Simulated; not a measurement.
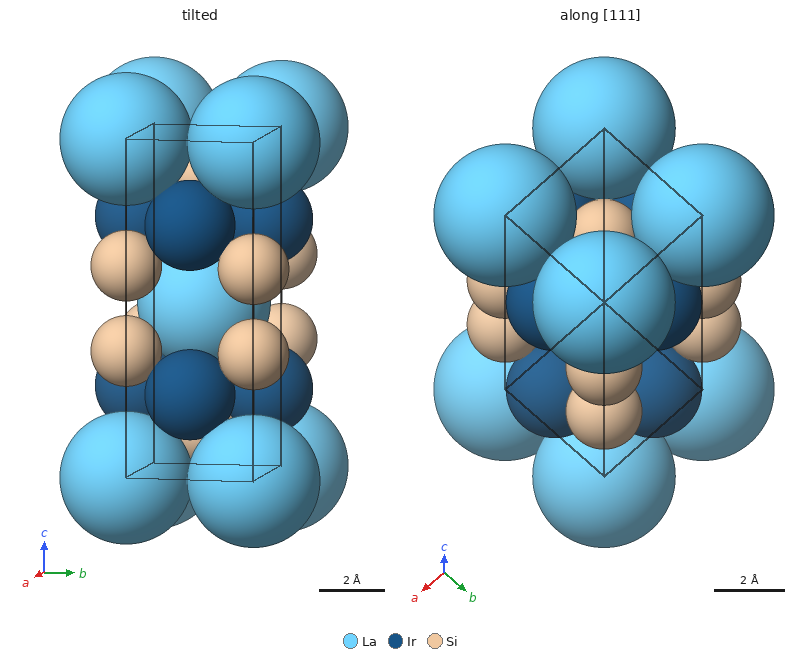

The structure above is drawn in space-filling style and viewed slightly off an axis and along [111]. The conventional unit cell is drawn as a box. Cell: a = 4.033 Å, b = 4.033 Å, c = 10.561 Å, α = 90.00°, β = 90.00°, γ = 90.00°.

What structure is drawn here?

- Formula: LaSi2Ir2.
- Space group: I4/mmm (No. 139). Lattice: body-centred tetragonal.
- The arrangement is known as ThCr₂Si₂ type.
- The cell comprises 2 formula units: 2 La, 4 Si, 4 Ir.

The starting point was a structure type known for this compound. Earlier steps of the study may have refined or changed the cell and positions. The program was used for an electronic-structure calculation on it.

Run time: the PBEsol single point behind this (5 atoms in its input) took 2.5 s on 8 threads of Arm Neoverse V1, with a peak memory of 0.62 GiB. The host was shared, so the time is rough. The program was a development build.
